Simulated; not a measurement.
## Two runs on LiNbO3

System: LiNbO3 (R3c, 10 atoms in the cell).
Method of run 1: DFT, PBE, plane waves, PAW, no spin polarisation.

The structure was built on a prototype by a generator; it need not be a known phase. The geometry comes from this level: PBE. Text and figures count atoms from 1; the logs count them from 0 in places.

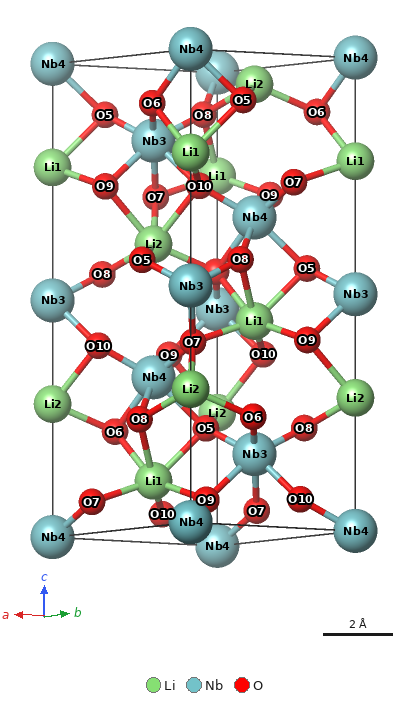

Figure 1. The input geometry (ball-and-stick view of the cell 3 times as large as that of the calculation, set on its symmetry axes, seen at an oblique angle; atoms are numbered from 1 in the order of the input).

### Input file, run 1
```yaml
crystal:
  lattice:
    - [2.5951448988, 1.4983076059, 4.6717952351]
    - [-2.5951448988, 1.4983076059, 4.6717952351]
    - [0.0, -2.9966152118, 4.6717952351]
  atoms:
    - { symbol: Li, position: [0.7816240672, 0.7816240672, 0.7816240672] }
    - { symbol: Li, position: [0.2816240672, 0.2816240672, 0.2816240672] }
    - { symbol: Nb, position: [0.5004839052, 0.5004839052, 0.5004839052] }
    - { symbol: Nb, position: [1.0004839052, 1.0004839052, 0.0004839052] }
    - { symbol: O, position: [0.6107801053, 0.2211568658, 0.8579550566] }
    - { symbol: O, position: [0.8579550566, 0.6107801053, 0.2211568658] }
    - { symbol: O, position: [0.1107801053, 0.3579550566, 0.7211568658] }
    - { symbol: O, position: [0.2211568658, 0.8579550566, 0.6107801053] }
    - { symbol: O, position: [0.7211568658, 0.1107801053, 0.3579550566] }
    - { symbol: O, position: [0.3579550566, 0.7211568658, 0.1107801053] }
kpoints:
  mp_grid: { grid: [6, 6, 6] }
hamiltonian:
  xc: pbe
scf:
  occupations: { method: fixed }
  n_extra_bands: 6
output:
  forces: true
  stress: true
  eigenvalues: true
```

Launched with:
```bash
dft run input.yaml --threads 2 --pin off --max-ram 3686MiB --backend cpu --events-out ev --progress --plain --runs-dir out
```

Hardware: 2 threads of Arm Neoverse V2, 24 GiB of memory available, shared host.

### Output, shortened to warnings, some set-up lines, iterations and results (run 1)
```
Basis set: ecut = 420 eV, 2139 PW (Γ), exchange–correlation on 80×80×80 points (8 copies of the dense FFT grid, shifted against one another)
Symmetry: 6 space group operations
k-points: 32 of 216 (time reversal used)
Initial density: superposition of atomic densities (neutral atoms: chi_scale 0, normalization atom), corrected by the library's trained network
[...]
SCF iter   1: F=—  HF=-12929.478849 eV  |F-HF|=—  |Δ(HF+E_count)|=         —  Δρ=1.55e-3  dr2=8.72e-4  ethr=1.77e-3  ⟨swp⟩=5.0  Hψ=4501  notcnv=0  defer=126
SCF iter   2: F=—  HF=-12929.480374 eV  |F-HF|=—  |Δ(HF+E_count)|=   1.53e-3  Δρ=8.47e-4  dr2=2.68e-4  ethr=1.28e-6  ⟨swp⟩=2.2  Hψ=2519  notcnv=0  defer=128
SCF iter   3: F=—  HF=-12929.481050 eV  |F-HF|=—  |Δ(HF+E_count)|=   6.76e-4  Δρ=3.87e-4  dr2=1.26e-4  ethr=3.94e-7  ⟨swp⟩=2.0  Hψ=2024  notcnv=0  defer=128
SCF iter   4: F=—  HF=-12929.481101 eV  |F-HF|=—  |Δ(HF+E_count)|=   5.09e-5  Δρ=7.21e-5  dr2=7.37e-6  ethr=1.85e-7  ⟨swp⟩=2.0  Hψ=1726  notcnv=0  defer=60
SCF iter   5: F=—  HF=-12929.481100 eV  |F-HF|=—  |Δ(HF+E_count)|=   6.25e-7  Δρ=2.52e-5  dr2=9.69e-7  ethr=1.08e-8  ⟨swp⟩=2.1  Hψ=1854  notcnv=0  defer=58
SCF iter   6: F=-12929.481101 eV  HF=-12929.481101 eV  |F-HF|=8.02e-8  |Δ(HF+E_count)|=   8.05e-7  Δρ=8.33e-6  dr2=8.20e-8  ethr=1.47e-10  ⟨swp⟩=8.9  Hψ=6082  notcnv=0
SCF 1 converged in 6 iterations: F = -12929.481101 eV  dr2 = 8.20e-8
SCF converged after 6 iterations
Free energy (F): -12929.481101 eV
Harris-Foulkes:  -12929.481101 eV  (|F-HF|=8.02e-8)
Internal energy: -12929.481101 eV  (E = F + TS)
E sigma→0 (E₀):  -12929.481101 eV
Fermi energy:    6.928069 eV
--- Per-component energies (eV) ---
  E_band       = -544.207997
  E_kinetic    = 1882.987133
  E_local      = -4347.678885  (includes V_loc(G=0)·N_el)
  E_nonlocal   = 450.075201
  E_hartree    = 1470.626144
  E_xc         = -817.018412
  E_vxc        = -1020.372683  (∫ρ·V_xc dr)
  E_paw        = -7133.729788  (= ΣΔE_a)
  E_vpaw       = -450.480668  (= ΣTr[D̂ρ^β])
  E_aug_tail   = 0.014750  (compensation charges beyond the density's cutoff)
  E_ewald      = -4434.757245
  E_smearing   = -0.000000  (= −TS)
  E_closure    = 0.000000  (closes the sum)
  Σ components = -12929.481101   (vs F -12929.481101, Δ=0.00e0)
--- Forces (eV/Å), atoms counted from 1 ---
  atom   1  Li     0.00000000     0.00000000     0.00246550
  atom   2  Li     0.00000000     0.00000000     0.00246550
  atom   3  Nb     0.00000000    -0.00000000     0.00138807
  atom   4  Nb    -0.00000000     0.00000000     0.00138807
  atom   5  O     -0.00330821    -0.00191874    -0.00126309
  atom   6  O      0.00331579    -0.00190562    -0.00126309
  atom   7  O     -0.00331579    -0.00190562    -0.00126309
  atom   8  O     -0.00000757     0.00382437    -0.00126309
  atom   9  O      0.00330821    -0.00191874    -0.00126309
  atom  10  O      0.00000757     0.00382437    -0.00126309
  max |Σ_I F_I| component: 1.29e-4 eV/Å
--- Stress (GPa, compression-positive) ---
        0.012180      -0.000000       0.000000
       -0.000000       0.012180      -0.000000
       -0.000000      -0.000000      -0.011598
  P = ⅓ Tr σ = 0.0043 GPa (0.043 kbar)
```

For run 2 the input was changed thus:
```diff
-    - [2.5951448988, 1.4983076059, 4.6717952351]
-    - [-2.5951448988, 1.4983076059, 4.6717952351]
-    - [0.0, -2.9966152118, 4.6717952351]
+    - [2.6208410739, 1.5131432995, 4.7180536418]
+    - [-2.6208410739, 1.5131432995, 4.7180536418]
+    - [0.0, -3.026286599, 4.7180536418]
```

What does this change do to the results?

With the same functional and potentials, run 2 lies 5.8 meV per atom higher. The gap on the mesh goes from 3.57 to 3.43 eV. The pressure goes from 0.00 to −5.53 GPa. The largest force goes from 0.004 to 0.376 eV/Å. The volume per atom goes from 10.90 to 11.23 Å³. The cell is scaled evenly with the atoms at fixed fractional positions, so −ΔP/Δ ln V estimates the bulk modulus midway between the two volumes: about 190 GPa. The SCF takes 7 iterations against 6. The plane waves at Γ go from 2139 to 2217.

### Output, shortened to warnings, some set-up lines, iterations and results (run 2)
```
Basis set: ecut = 420 eV, 2217 PW (Γ), exchange–correlation on 80×80×80 points (8 copies of the dense FFT grid, shifted against one another)
Symmetry: 6 space group operations
k-points: 32 of 216 (time reversal used)
Initial density: superposition of atomic densities (neutral atoms: chi_scale 0, normalization atom), corrected by the library's trained network
[...]
SCF iter   1: F=—  HF=-12929.421493 eV  |F-HF|=—  |Δ(HF+E_count)|=         —  Δρ=1.51e-3  dr2=7.83e-4  ethr=1.77e-3  ⟨swp⟩=5.1  Hψ=4552  notcnv=0  defer=120
SCF iter   2: F=—  HF=-12929.422737 eV  |F-HF|=—  |Δ(HF+E_count)|=   1.24e-3  Δρ=8.45e-4  dr2=2.88e-4  ethr=1.15e-6  ⟨swp⟩=2.3  Hψ=2640  notcnv=0  defer=128
SCF iter   3: F=—  HF=-12929.423409 eV  |F-HF|=—  |Δ(HF+E_count)|=   6.72e-4  Δρ=4.18e-4  dr2=1.59e-4  ethr=4.24e-7  ⟨swp⟩=2.0  Hψ=2027  notcnv=0  defer=128
SCF iter   4: F=—  HF=-12929.423457 eV  |F-HF|=—  |Δ(HF+E_count)|=   4.85e-5  Δρ=7.80e-5  dr2=8.94e-6  ethr=2.34e-7  ⟨swp⟩=2.0  Hψ=1708  notcnv=0  defer=60
SCF iter   5: F=—  HF=-12929.423457 eV  |F-HF|=—  |Δ(HF+E_count)|=   9.36e-8  Δρ=3.25e-5  dr2=1.68e-6  ethr=1.31e-8  ⟨swp⟩=2.0  Hψ=1786  notcnv=0  defer=58
SCF iter   6: F=—  HF=-12929.423458 eV  |F-HF|=—  |Δ(HF+E_count)|=   6.39e-7  Δρ=9.73e-6  dr2=1.19e-7  ethr=2.48e-9  ⟨swp⟩=2.0  Hψ=1694  notcnv=0  defer=58
SCF iter   7: F=-12929.423458 eV  HF=-12929.423458 eV  |F-HF|=3.57e-9  |Δ(HF+E_count)|=   9.59e-8  Δρ=1.88e-6  dr2=3.46e-9  ethr=1.47e-10  ⟨swp⟩=9.8  Hψ=5208  notcnv=0
SCF 1 converged in 7 iterations: F = -12929.423458 eV  dr2 = 3.46e-9
SCF converged after 7 iterations
Free energy (F): -12929.423458 eV
Harris-Foulkes:  -12929.423458 eV  (|F-HF|=3.57e-9)
Internal energy: -12929.423458 eV  (E = F + TS)
E sigma→0 (E₀):  -12929.423458 eV
Fermi energy:    6.572101 eV
--- Per-component energies (eV) ---
  E_band       = -568.542014
  E_kinetic    = 1876.158795
  E_local      = -4404.621985  (includes V_loc(G=0)·N_el)
  E_nonlocal   = 449.590075
  E_hartree    = 1488.838929
  E_xc         = -815.232552
  E_vxc        = -1017.954881  (∫ρ·V_xc dr)
  E_paw        = -7132.894993  (= ΣΔE_a)
  E_vpaw       = -449.406588  (= ΣTr[D̂ρ^β])
  E_aug_tail   = 0.014706  (compensation charges beyond the density's cutoff)
  E_ewald      = -4391.276433
  E_smearing   = -0.000000  (= −TS)
  E_closure    = 0.000000  (closes the sum)
  Σ components = -12929.423458   (vs F -12929.423458, Δ=0.00e0)
--- Forces (eV/Å), atoms counted from 1 ---
  atom   1  Li     0.00000000    -0.00000000     0.00338888
  atom   2  Li    -0.00000000    -0.00000000     0.00338888
  atom   3  Nb    -0.00000000     0.00000000     0.30418166
  atom   4  Nb     0.00000000     0.00000000     0.30418166
  atom   5  O     -0.12183078     0.34089908    -0.10252159
  atom   6  O     -0.23431187    -0.27595809    -0.10252159
  atom   7  O      0.23431187    -0.27595809    -0.10252159
  atom   8  O      0.35614265    -0.06494099    -0.10252159
  atom   9  O      0.12183078     0.34089908    -0.10252159
  atom  10  O     -0.35614265    -0.06494099    -0.10252159
  max |Σ_I F_I| component: 1.16e-5 eV/Å
--- Stress (GPa, compression-positive) ---
       -5.810042       0.000000      -0.000000
        0.000000      -5.810042      -0.000000
        0.000000      -0.000000      -4.961478
  P = ⅓ Tr σ = -5.5272 GPa (-55.272 kbar)
```

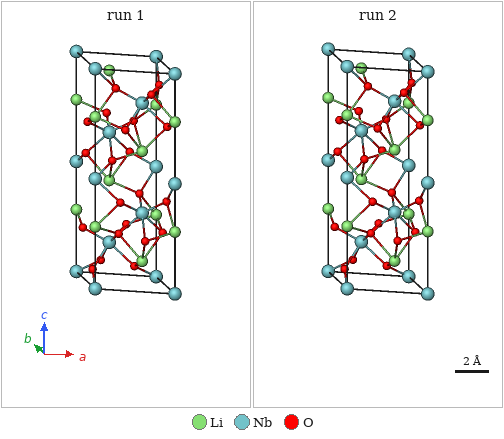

Figure 2. The two input geometries at one scale (ball-and-stick view of the cell 3 times as large as that of the calculation, set on its symmetry axes, seen slightly off an axis). No atom moves by more than 0.005 Å relative to the cell. Cell: a = b 5.190 → 5.242 Å (+1.0 %), c 14.015 → 14.154 Å (+1.0 %). Volume +3.0 %. Among the contacts that change: Li–O 2.267 → 2.289 Å, Nb–O 2.158 → 2.180 Å, Li–O 2.084 → 2.105 Å, Nb–O 1.885 → 1.903 Å.

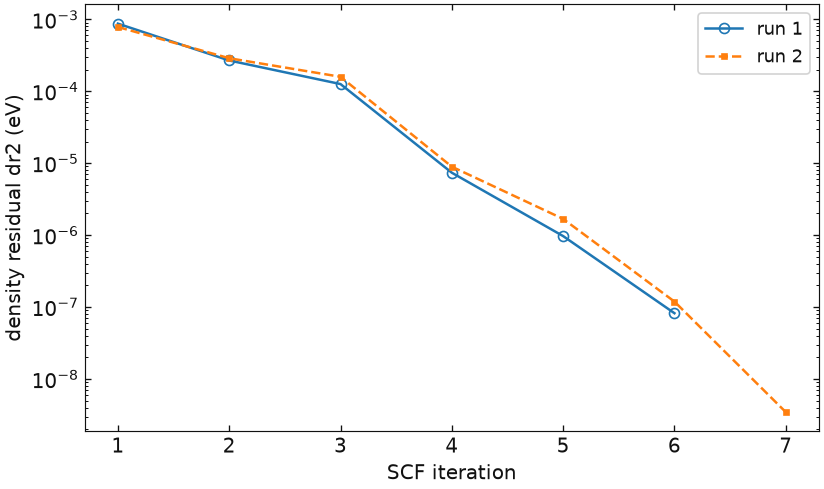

Figure 3. Convergence of the two runs: density residual dr2 against the SCF iteration. Run 1 takes 6 iterations in all, and run 2 takes 7.

### The two runs side by side

| quantity | run 1 | run 2 |
| --- | --- | --- |
| outcome | converged | converged |
| free energy per atom (eV) | −1292.9481 | −1292.9423 |
| gap on the mesh (eV) | 3.57 | 3.43 |
| pressure (GPa) | 0.00 | −5.53 |
| volume per atom (Å³) | 10.90 | 11.23 |
| largest force (eV/Å) | 0.004 | 0.376 |
| SCF iterations | 6 | 7 |
| irreducible k-points | 32 | 32 |
| plane waves at Γ | 2139 | 2217 |
| wall time (shared host) | 5 s | 5.3 s |

For run 2: The cell is under a tension of 5.5 GPa at this level, so it is not at its volume of zero pressure.
